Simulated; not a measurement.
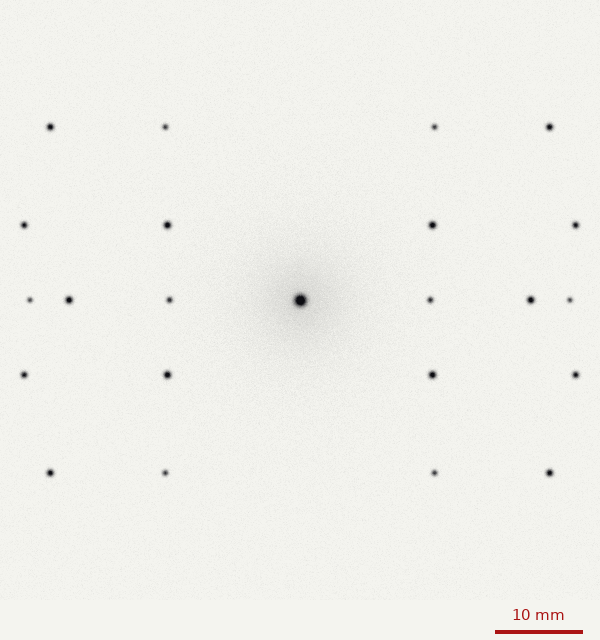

Simulated X-ray rotation photograph: Cu Kα radiation (λ = 1.5418 Å), cylindrical film of radius 30.0 mm unrolled, rotation axis vertical and normal to the beam, kinematic intensities without Lorentz or polarisation factors, the film spanning ±63° about the beam; spots down to d = 1.50 Å.

**Measure the layer lines and find the identity period along the axis.**

The first layer line lies 8.6 mm from the equator, so tan ν = 0.287, sin ν = 0.276 and the period is λ/sin ν = 5.58 Å. Further lines follow at 19.9 mm.

The crystal is Y, space group P6_3/mmc (No. 194), a = 3.599 Å, c = 5.582 Å (hexagonal axes). Structure: the end point of a relaxation with the program, DFT PBEsol, scalar-relativistic, plane waves, PAW; the starting structure was generated, so it need not be a known form of this composition.

**About which axis was it rotated?**

About [001], whose length in the conventional cell is 5.582 Å.

The PBEsol cell relaxation behind this (2 atoms in its input) took 30 s of wall time on one thread of Arm Neoverse V2, with a peak memory of 0.41 GiB. The host was shared, so the time is rough. The program was a development build.
